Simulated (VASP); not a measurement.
BeTe (2 atoms in the cell), run with VASP.

INCAR
```
ENCUT = 520.000000
SIGMA = 0.020000
EDIFF = 1.00e-07
GGA = PE
PREC = Accurate
IBRION = -1
ISIF = 2
ISMEAR = -1
NBANDS = 11
NSW = 0
LASPH = .TRUE.
LCHARG = .FALSE.
LWAVE = .FALSE.
LREAL = .FALSE.
NELM = 87
LDAU = .TRUE.
LDAUTYPE = 2
LDAUL = 2 2 2
LDAUU = 4 4 4
```

KPOINTS
```
KPOINTS created by Atomic Simulation Environment
0
Gamma
6 6 6
0 0 0
```

POSCAR
```
Be Te
 1.0000000000000000
     3.4260000000000002   -0.0092000000000000    0.0342000000000000
    -0.0092000000000000    3.3694000000000002   -0.0769000000000000
     0.0342000000000000   -0.0769000000000000    3.4289000000000001
 Be  Te
   1   1
Cartesian
  3.4075278800000004 -0.0525700000000000  3.4453643999999999
  1.7137573799999999  1.5992647900000001  1.7073142600000000
```

> Will this run converge, and how?

The run converged; it took 12 steps. The energy change comes down, with one marked jump up, by a factor of about 25, at step 6. The jump at step 6 comes where the charge density, held fixed for the first 5 steps, starts to be updated. The input holds a fault (wrong count of Hubbard values). The SCF closed all the same, which doesn't make the results meaningful for the real system.

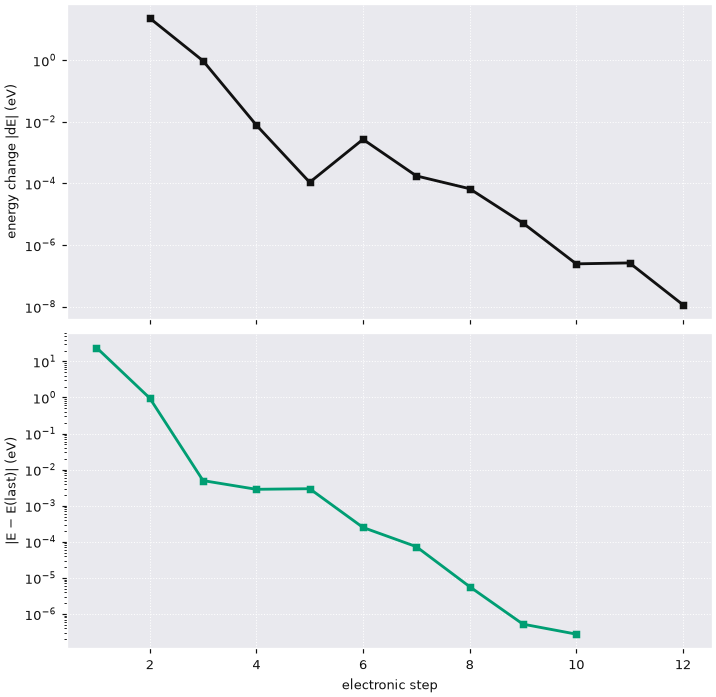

Electronic steps of a calculation: energy change |dE|, distance of the free energy from its last value. Energy differences below 3 × 10⁻⁸ eV aren't drawn.

Time and hardware: the VASP run behind this (2 atoms in its input) took 31 s of wall time on one MPI rank of Intel Xeon Platinum 8488C. Command: `mpirun -np 1 vasp_std`. The host was shared with other jobs.
